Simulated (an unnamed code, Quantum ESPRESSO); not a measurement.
# Gate doping of honeycomb GaN, 1 layer, part 3 of 7

Aim: where the induced charge goes and how the bands change when honeycomb GaN, 1 layer is doped by a gate.

Quantum ESPRESSO 7.5; plane-wave DFT, PBE, GBRV ultrasoft pseudopotentials; geometry by the unnamed code with PAW datasets.

So far. Step 3 (Self-consistent run: neutral sheet, no gate): The run needed 31 iterations to bring the estimated error under 1e-07 Ry.

## Step 6: Bands along a path: neutral sheet, no gate

The density is frozen and the levels are solved along a path.

The input, g0.bands.in:

```
&control
  prefix = 'g0.bands'
  outdir = './out'
  pseudo_dir = './pseudo'
  calculation = 'bands'
  tefield = .true.
  dipfield = .true.
/
&system
  ibrav = 0
  nat = 2
  ntyp = 2
  ecutwfc = 40
  ecutrho = 200
  occupations = 'smearing'
  smearing = 'fd'
  degauss = 0.004
  edir = 3
  emaxpos = 0.251636
  eopreg = 0.01
  eamp = 0.0
  nbnd = 18
/
&electrons
  conv_thr = 1e-07
  mixing_beta = 0.4
  electron_maxstep = 120
  mixing_mode = 'local-TF'
/
ATOMIC_SPECIES
  N   14.0070  n_pbe_v1.2.uspp.F.UPF
  Ga  69.7230  ga_pbe_v1.4.uspp.F.UPF
CELL_PARAMETERS angstrom
  3.21111132371931 -0.00000000000000 0.00000000000000
  -1.60555566185966 2.78090398072080 0.00000000000000
  0.00000000000000 0.00000000000000 22.00000000000000
ATOMIC_POSITIONS crystal
  N   0.666666666667 0.333333333333 0.499999994216
  Ga  0.333333333333 0.666666666667 0.500000005784
K_POINTS crystal_b
4
  0.0000000000 0.0000000000 0.0000000000 14
  0.5000000000 0.0000000000 0.0000000000 14
  0.3333333333 0.3333333333 0.0000000000 14
  0.0000000000 0.0000000000 0.0000000000 1
```

Launch:

```sh
> cp -r out/g0.save out/g0.bands.save
> cp out/g0.xml out/g0.bands.xml
> OMP_NUM_THREADS=1 mpirun -n 2 pw.x -nk 2 -in g0.bands.in > g0.bands.out
```

Log:

```text
[banner, memory and clock lines left out]
Program PWSCF v.7.5 starts

          URL

     Presently no symmetry can be used with electric field

     Atomic positions and unit cell read from directory:
     ./out/g0.bands.save/

     G-vector sticks info

     bravais-lattice index     =            0
     lattice parameter (alat)  =       6.0681  a.u.
     unit-cell volume          =    1325.7470 (a.u.)^3
     number of atoms/cell      =            2
     number of atomic types    =            2
     number of electrons       =        24.00
     number of Kohn-Sham states=           18
     kinetic-energy cutoff     =      40.0000  Ry
     charge density cutoff     =     200.0000  Ry
     Exchange-correlation=  SLA  PW   PBX  PBC
                           (   1   4   3   4   0   0   0)

     celldm(1)=   6.068121  celldm(2)=   0.000000  celldm(3)=   0.000000
     celldm(4)=   0.000000  celldm(5)=   0.000000  celldm(6)=   0.000000

     crystal axes: (cart. coord. in units of alat)
               a(1) = (   1.000000  -0.000000   0.000000 )
               a(2) = (  -0.500000   0.866025   0.000000 )
               a(3) = (   0.000000   0.000000   6.851211 )

     reciprocal axes: (cart. coord. in units 2 pi/alat)
               b(1) = (  1.000000  0.577350 -0.000000 )
               b(2) = (  0.000000  1.154701 -0.000000 )
               b(3) = ( -0.000000 -0.000000  0.145960 )

     PseudoPot. # 1 for N  read from file:
     ./pseudo/n_pbe_v1.2.uspp.F.UPF
     Pseudo is Ultrasoft + core correction, Zval =  5.0
     Generated by new atomic code, or converted to UPF format
     Using radial grid of  729 points,  4 beta functions with:
                l(1) =   0
                l(2) =   0
                l(3) =   1
                l(4) =   1
     Q(r) pseudized with  8 coefficients,  rinner =    0.900   0.900   0.900

     PseudoPot. # 2 for Ga read from file:
     ./pseudo/ga_pbe_v1.4.uspp.F.UPF
     Pseudo is Ultrasoft + core correction, Zval = 19.0
     Generated by new atomic code, or converted to UPF format
     Using radial grid of  871 points,  6 beta functions with:
                l(1) =   0
                l(2) =   0
                l(3) =   1
                l(4) =   1
                l(5) =   2
                l(6) =   2
     Q(r) pseudized with  8 coefficients,  rinner =    1.250   1.250   1.250
                                                       1.250   1.250

     atomic species   valence    mass     pseudopotential
     N                 5.00    14.00700     N ( 1.00)
     Ga               19.00    69.72300     Ga( 1.00)

     No symmetry found

   Cartesian axes

     site n.     atom                  positions (alat units)
         1        N      tau(   1) = (   0.5000000   0.2886751   3.4256053  )
         2        Ga     tau(   2) = (  -0.0000000   0.5773503   3.4256053  )

     number of k points=    43  Fermi-Dirac smearing, width (Ry)=  0.0040
                       cart. coord. in units 2pi/alat
        k(    1) = (   0.0000000   0.0000000   0.0000000), wk =   0.0465116
        k(    2) = (   0.0357143   0.0206197   0.0000000), wk =   0.0465116
        k(    3) = (   0.0714286   0.0412393   0.0000000), wk =   0.0465116
        k(    4) = (   0.1071429   0.0618590   0.0000000), wk =   0.0465116
        k(    5) = (   0.1428571   0.0824786   0.0000000), wk =   0.0465116
        k(    6) = (   0.1785714   0.1030983   0.0000000), wk =   0.0465116
        k(    7) = (   0.2142857   0.1237179   0.0000000), wk =   0.0465116
        k(    8) = (   0.2500000   0.1443376   0.0000000), wk =   0.0465116
        k(    9) = (   0.2857143   0.1649572   0.0000000), wk =   0.0465116
        k(   10) = (   0.3214286   0.1855769   0.0000000), wk =   0.0465116
        k(   11) = (   0.3571429   0.2061965   0.0000000), wk =   0.0465116
        k(   12) = (   0.3928571   0.2268162   0.0000000), wk =   0.0465116
        k(   13) = (   0.4285714   0.2474358   0.0000000), wk =   0.0465116
        k(   14) = (   0.4642857   0.2680555   0.0000000), wk =   0.0465116
        k(   15) = (   0.5000000   0.2886751   0.0000000), wk =   0.0465116
        k(   16) = (   0.4880952   0.3092948   0.0000000), wk =   0.0465116
        k(   17) = (   0.4761905   0.3299144   0.0000000), wk =   0.0465116
        k(   18) = (   0.4642857   0.3505341   0.0000000), wk =   0.0465116
        k(   19) = (   0.4523810   0.3711537   0.0000000), wk =   0.0465116
        k(   20) = (   0.4404762   0.3917734   0.0000000), wk =   0.0465116
        k(   21) = (   0.4285714   0.4123930   0.0000000), wk =   0.0465116
        k(   22) = (   0.4166667   0.4330127   0.0000000), wk =   0.0465116
        k(   23) = (   0.4047619   0.4536324   0.0000000), wk =   0.0465116
        k(   24) = (   0.3928571   0.4742520   0.0000000), wk =   0.0465116
        k(   25) = (   0.3809524   0.4948717   0.0000000), wk =   0.0465116
        k(   26) = (   0.3690476   0.5154913   0.0000000), wk =   0.0465116
        k(   27) = (   0.3571429   0.5361110   0.0000000), wk =   0.0465116
        k(   28) = (   0.3452381   0.5567306   0.0000000), wk =   0.0465116
        k(   29) = (   0.3333333   0.5773503   0.0000000), wk =   0.0465116
        k(   30) = (   0.3095238   0.5361110   0.0000000), wk =   0.0465116
        k(   31) = (   0.2857143   0.4948717   0.0000000), wk =   0.0465116
        k(   32) = (   0.2619048   0.4536324   0.0000000), wk =   0.0465116
        k(   33) = (   0.2380952   0.4123930   0.0000000), wk =   0.0465116
        k(   34) = (   0.2142857   0.3711537   0.0000000), wk =   0.0465116
        k(   35) = (   0.1904762   0.3299144   0.0000000), wk =   0.0465116
        k(   36) = (   0.1666667   0.2886751   0.0000000), wk =   0.0465116
        k(   37) = (   0.1428571   0.2474358   0.0000000), wk =   0.0465116
        k(   38) = (   0.1190476   0.2061965   0.0000000), wk =   0.0465116
        k(   39) = (   0.0952381   0.1649572   0.0000000), wk =   0.0465116
        k(   40) = (   0.0714286   0.1237179   0.0000000), wk =   0.0465116
        k(   41) = (   0.0476190   0.0824786   0.0000000), wk =   0.0465116
        k(   42) = (   0.0238095   0.0412393   0.0000000), wk =   0.0465116
        k(   43) = (   0.0000000   0.0000000   0.0000000), wk =   0.0465116

     Dense  grid:    63457 G-vectors     FFT dimensions: (  27,  27, 192)

     Smooth grid:    45287 G-vectors     FFT dimensions: (  25,  25, 180)

     The potential is recalculated from file :
     ./out/g0.bands.save/charge-density

     negative rho (up, down):  4.779E-04 0.000E+00

     Adding external electric field

     Computed dipole along edir(3) :
        Dipole               -0.0002 Ry au,         -0.0004 Debye
[...]
3.5182   4.5489

          k = 0.3214 0.1856 0.0000 (  5664 PWs)   bands (ev):

   -96.2558 -96.0561 -96.0554 -18.2028 -16.7336 -16.6076 -16.6027 -16.5274
   -15.2477  -8.0587  -5.0891  -4.6190   1.2739   1.8615   3.4332   3.8190
     3.8263   4.8400

          k = 0.3571 0.2062 0.0000 (  5680 PWs)   bands (ev):

   -96.2558 -96.0563 -96.0555 -18.1562 -16.7101 -16.6139 -16.5774 -16.5291
   -15.1031  -8.5372  -5.2429  -4.3723   1.4834   1.7495   3.7586   4.2023
     4.2162   5.1885

          k = 0.3929 0.2268 0.0000 (  5676 PWs)   bands (ev):

   -96.2558 -96.0564 -96.0555 -18.1213 -16.6892 -16.6232 -16.5518 -16.5306
   -14.9597  -8.9465  -5.3684  -4.1467   1.6036   1.6338   4.0658   4.6590
     4.6676   5.5677

          k = 0.4286 0.2474 0.0000 (  5686 PWs)   bands (ev):

   -96.2558 -96.0565 -96.0555 -18.0974 -16.6729 -16.6301 -16.5324 -16.5317
   -14.8346  -9.2644  -5.4612  -3.9619   1.4608   1.7274   4.3805   5.1261
     5.1981   5.9148

          k = 0.4643 0.2681 0.0000 (  5668 PWs)   bands (ev):

   -96.2558 -96.0565 -96.0555 -18.0836 -16.6627 -16.6344 -16.5324 -16.5203
   -14.7479  -9.4678  -5.5182  -3.8394   1.3571   1.7758   4.6666   5.5551
     5.7466   6.1339

          k = 0.5000 0.2887 0.0000 (  5688 PWs)   bands (ev):

   -96.2558 -96.0566 -96.0555 -18.0791 -16.6591 -16.6358 -16.5326 -16.5162
   -14.7167  -9.5381  -5.5374  -3.7962   1.3192   1.7904   4.7975   5.7592
     5.9889   6.4475

          k = 0.4881 0.3093 0.0000 (  5674 PWs)   bands (ev):

   -96.2558 -96.0566 -96.0555 -18.0780 -16.6601 -16.6357 -16.5330 -16.5162
   -14.7128  -9.5336  -5.5659  -3.7928   1.3228   1.8224   4.8025   5.7616
     5.9984   6.4554

          k = 0.4762 0.3299 0.0000 (  5684 PWs)   bands (ev):

   -96.2558 -96.0566 -96.0555 -18.0748 -16.6630 -16.6351 -16.5341 -16.5162
   -14.7013  -9.5203  -5.6491  -3.7828   1.3336   1.9161   4.8175   5.7683
     6.0269   6.4793

          k = 0.4643 0.3505 0.0000 (  5672 PWs)   bands (ev):

   -96.2558 -96.0566 -96.0555 -18.0697 -16.6675 -16.6342 -16.5358 -16.5162
   -14.6826  -9.4982  -5.7811  -3.7664   1.3511   2.0643   4.8429   5.7777
     6.0742   6.5192

          k = 0.4524 0.3712 0.0000 (  5658 PWs)   bands (ev):

   -96.2558 -96.0566 -96.0554 -18.0629 -16.6731 -16.6331 -16.5382 -16.5164
   -14.6574  -9.4676  -5.9533  -3.7440   1.3748   2.2569   4.8790   5.7870
     6.1398   6.5750

          k = 0.4405 0.3918 0.0000 (  5672 PWs)   bands (ev):

   -96.2558 -96.0566 -96.0555 -18.0547 -16.6793 -16.6316 -16.5412 -16.5167
   -14.6267  -9.4289  -6.1557  -3.7165   1.4035   2.4814   4.9268   5.7921
     6.2228   6.6467

          k = 0.4286 0.4124 0.0000 (  5674 PWs)   bands (ev):

   -96.2558 -96.0565 -96.0556 -18.0456 -16.6856 -16.6299 -16.5446 -16.5173
   -14.5916  -9.3827  -6.3783  -3.6845   1.4361   2.7244   4.9874   5.7877
     6.3218   6.7344

          k = 0.4167 0.4330 0.0000 (  5692 PWs)   bands (ev):

   -96.2558 -96.0566 -96.0557 -18.0361 -16.6916 -16.6280 -16.5482 -16.5180
   -14.5534  -9.3300  -6.6112  -3.6494   1.4710   2.9720   5.0628   5.7682
     6.4342   6.8381

          k = 0.4048 0.4536 0.0000 (  5704 PWs)   bands (ev):

   -96.2558 -96.0565 -96.0559 -18.0265 -16.6968 -16.6260 -16.5521 -16.5189
   -14.5138  -9.2722  -6.8447  -3.6124   1.5062   3.2107   5.1555   5.7299
     6.5553   6.9578

          k = 0.3929 0.4743 0.0000 (  5692 PWs)   bands (ev):

   -96.2558 -96.0565 -96.0559 -18.0175 -16.7008 -16.6241 -16.5558 -16.5199
   -14.4745  -9.2115  -7.0694  -3.5751   1.5397   3.4275   5.2677   5.6733
     6.6769   7.0933

          k = 0.3810 0.4949 0.0000 (  5694 PWs)   bands (ev):

   -96.2557 -96.0564 -96.0560 -18.0093 -16.7037 -16.6222 -16.5593 -16.5210
   -14.4374  -9.1513  -7.2755  -3.5394   1.5692   3.6116   5.3999   5.6047
     6.7845   7.2258

          k = 0.3690 0.5155 0.0000 (  5702 PWs)   bands (ev):

   -96.2557 -96.0564 -96.0561 -18.0025 -16.7055 -16.6207 -16.5624 -16.5219
   -14.4047  -9.0964  -7.4524  -3.5074   1.5930   3.7562   5.5346   5.5483
     6.8537   7.3383

          k = 0.3571 0.5361 0.0000 (  5712 PWs)   bands (ev):

   -96.2558 -96.0564 -96.0562 -17.9974 -16.7063 -16.6195 -16.5647 -16.5227
   -14.3785  -9.0527  -7.5888  -3.4815   1.6095   3.8582   5.4745   5.7009
     6.8593   7.4554

          k = 0.3452 0.5567 0.0000 (  5724 PWs)   bands (ev):

   -96.2558 -96.0564 -96.0562 -17.9942 -16.7065 -16.6188 -16.5662 -16.5232
   -14.3612  -9.0259  -7.6742  -3.4642   1.6185   3.9181   5.4342   5.8306
     6.8109   7.5654

          k = 0.3333 0.5774 0.0000 (  5730 PWs)   bands (ev):

   -96.2559 -96.0564 -96.0563 -17.9931 -16.7064 -16.6186 -16.5667 -16.5234
   -14.3550  -9.0178  -7.7028  -3.4578   1.6211   3.9378   5.4201   5.8867
     6.7760   7.6247

          k = 0.3095 0.5361 0.0000 (  5706 PWs)   bands (ev):

   -96.2558 -96.0564 -96.0561 -17.9977 -16.7074 -16.6191 -16.5649 -16.5229
   -14.3831  -9.0305  -7.6025  -3.4875   1.6172   3.8601   5.4734   5.6804
     6.8848   7.2230

          k = 0.2857 0.4949 0.0000 (  5702 PWs)   bands (ev):

   -96.2558 -96.0564 -96.0561 -18.0117 -16.7120 -16.6197 -16.5604 -16.5227
   -14.4710  -9.0071  -7.3544  -3.5846   1.6247   3.6258   5.3296   5.5747
     6.3311   6.5872

          k = 0.2619 0.4536 0.0000 (  5700 PWs)   bands (ev):

   -96.2558 -96.0564 -96.0560 -18.0358 -16.7212 -16.6187 -16.5545 -16.5259
   -14.6143  -8.8856  -7.0207  -3.7523   1.6659   3.2502   5.0279   5.4393
     5.6115   6.1660

          k = 0.2381 0.4124 0.0000 (  5686 PWs)   bands (ev):

   -96.2558 -96.0563 -96.0558 -18.0706 -16.7345 -16.6150 -16.5481 -16.5358
   -14.7962  -8.6484  -6.6366  -3.9813   1.7435   2.7848   4.7081   4.9466
     5.0178   5.7000

          k = 0.2143 0.3712 0.0000 (  5668 PWs)   bands (ev):

   -96.2558 -96.0562 -96.0556 -18.1172 -16.7503 -16.6084 -16.5553 -16.5418
   -14.9941  -8.3022  -6.2243  -4.2535   1.8385   2.2851   4.1979   4.4103
     4.6178   5.3093

          k = 0.1905 0.3299 0.0000 (  5636 PWs)   bands (ev):

   -96.2558 -96.0559 -96.0555 -18.1764 -16.7672 -16.5988 -16.5850 -16.5359
   -15.1864  -7.8632  -5.8012  -4.5479   1.7857   1.9170   3.6589   3.9251
     4.1828   4.9514

          k = 0.1667 0.2887 0.0000 (  5644 PWs)   bands (ev):

   -96.2558 -96.0558 -96.0554 -18.2481 -16.7835 -16.6233 -16.5868 -16.5306
   -15.3577  -7.3493  -5.3841  -4.8451   1.3028   1.9414   3.1681   3.5112
     3.7253   4.5919

          k = 0.1429 0.2474 0.0000 (  5642 PWs)   bands (ev):

   -96.2558 -96.0557 -96.0553 -18.3298 -16.7977 -16.6665 -16.5730 -16.5260
   -15.5003  -6.7788  -5.1289  -4.9891   0.8417   1.8896   2.7362   3.1702
     3.2952   4.3150

          k = 0.1190 0.2062 0.0000 (  5644 PWs)   bands (ev):

   -96.2558 -96.0556 -96.0552 -18.4167 -16.8089 -16.7098 -16.5586 -16.5222
   -15.6130  -6.1701  -5.3867  -4.6316   0.4009   1.7722   2.3654   2.8920
     2.9107   4.1104

          k = 0.0952 0.1650 0.0000 (  5636 PWs)   bands (ev):

   -96.2558 -96.0554 -96.0552 -18.5020 -16.8166 -16.7491 -16.5446 -16.5192
   -15.6986  -5.6090  -5.5439  -4.3248  -0.0245   1.6243   2.0565   2.5808
     2.6653   3.8377

          k = 0.0714 0.1237 0.0000 (  5642 PWs)   bands (ev):

   -96.2559 -96.0553 -96.0552 -18.5781 -16.8213 -16.7815 -16.5322 -16.5169
   -15.7608  -5.7885  -4.9276  -4.0788  -0.4373   1.4816   1.8106   2.3130
     2.4857   3.5829

          k = 0.0476 0.0825 0.0000 (  5635 PWs)   bands (ev):

   -96.2559 -96.0552 -96.0551 -18.6380 -16.8236 -16.8053 -16.5224 -16.5153
   -15.8030  -5.9203  -4.3637  -3.9002  -0.8268   1.3675   1.6301   2.1151
     2.3545   3.3963

          k = 0.0238 0.0412 0.0000 (  5621 PWs)   bands (ev):

   -96.2559 -96.0551 -96.0550 -18.6763 -16.8245 -16.8198 -16.5162 -16.5144
   -15.8275  -6.0007  -3.9298  -3.7922  -1.1433   1.2949   1.5191   1.9937
     2.2745   3.2824

          k = 0.0000 0.0000 0.0000 (  5555 PWs)   bands (ev):

   -96.2558 -96.0548 -96.0548 -18.6894 -16.8246 -16.8246 -16.5140 -16.5140
   -15.8355  -6.0277  -3.7561  -3.7561  -1.2757   1.2702   1.4815   1.9528
     2.2476   3.2441

     XML data file, pseudopotentials, collected wavefunctions

[key lines of the parts left out:]
Dipole field         -0.0000 Ry au,
```

Hardware: 2 MPI ranks of Arm Neoverse V2, shared host.

Band numbers count within the set of bands kept for display. Electronic bands along the path, in eV, zero at the highest filled level of the SCF mesh; v1 is the highest filled band, c1 the lowest empty one:

```tsv
point	v3	v2	v1	c1	c2	c3	c4
Γ	-2.57	-0.30	-0.30	2.18	4.73	4.94	5.41
M	-6.08	-2.08	-0.34	4.78	5.25	8.26	9.22
K	-5.56	-4.25	0.00	5.08	7.40	8.88	9.34
Γ	-2.57	-0.30	-0.30	2.18	4.73	4.94	5.41
```

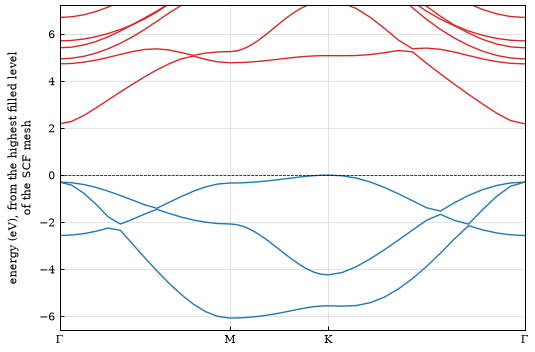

Electronic bands along the path; lines of filled and empty bands in two colours.

Along this path the valence top lies at K and the conduction bottom at Γ.

[end of part 3 of 7]

[Logs are printed without paths, hosts, clocks, repeated set-up lines and the standing remarks that a program may print on its own settings, such as how far it seeks lower states.]

[Hosts, paths, dates, database ids (printed as entryN), source tags and the programs' standing remarks are cut or masked in the printed files.]

[Maps of the electrostatic potential energy from the unnamed code leave out the sawtooth potential of an applied field or a dipole correction, so their vacuum need not be flat; planar profiles and work functions include it.]
